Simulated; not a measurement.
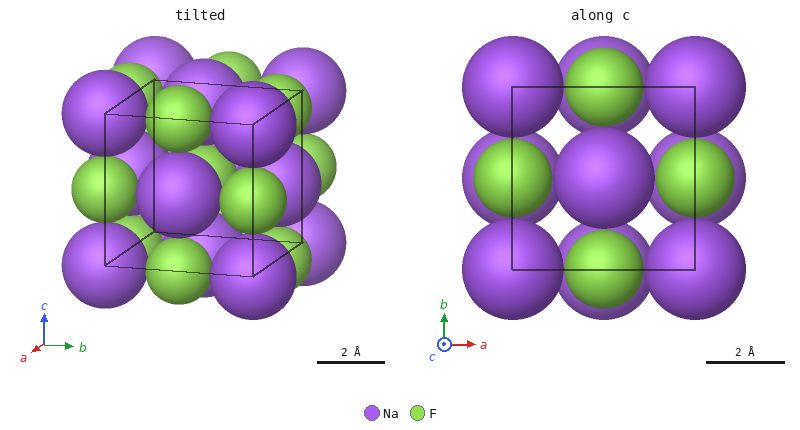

View slightly off an axis and along the c axis, drawn as a space-filling model. Lines trace the edges of the conventional unit cell. Cell: a = 4.70 Å, b = 4.70 Å, c = 4.70 Å, α = 90.00°, β = 90.00°, γ = 90.00°.

Provenance: a structure type filled with these elements by a generator (whether the compound takes this form wasn't checked). Earlier steps of the study may have refined or changed the cell and positions. It was the input of a calculation with the program.

What is this?

Answer. The stoichiometry is NaF. The atoms follow space group Fm-3m (No. 225); the Bravais lattice is face-centred cubic. The prototype is rock salt (NaCl type). Content of the cell: 4 Na, 4 F (Z = 4). Na sits among six F in an octahedral arrangement at about 2.3 Å. F bonds to six Na in an octahedral arrangement at about 2.3 Å.

Level of theory and settings: DFT PBE, scalar-relativistic, plane waves, PAW, wavefunction cutoff 420 eV, k-points about 0.29 Å⁻¹ apart, Gaussian smearing of 0.02 eV, no spin polarisation.

What does the calculation say: metal or gapped?

Answer. An insulator at this level, with a gap of 6.09 eV, direct.

List the Bader charges.

Answer. Na +0.88 e; F -0.88 e.

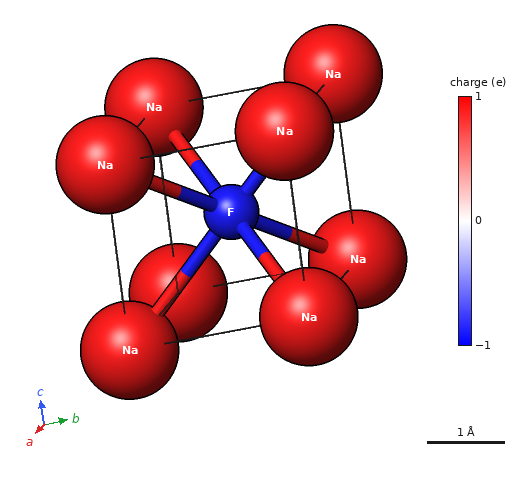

The atoms coloured by those charges. The run's cell of 2 atoms is drawn, so axes and origin can differ from the first picture.

Is the structure relaxed at this level of theory?

Answer. Yes. All forces vanish to within 0.01 eV/Å. The pressure is 0.0 GPa, close to zero.

Time and hardware: the PBE single point behind this (2 atoms in its input) took 8.6 s on one thread of Intel Xeon Platinum 8488C (Sapphire Rapids), with a peak memory of 0.33 GiB. The command was `dft run input.yaml --threads 1 --pin off --max-ram 2560MiB --backend cpu --events-out ev --progress --plain --runs-dir out`. The host was shared, and the program was a development build.
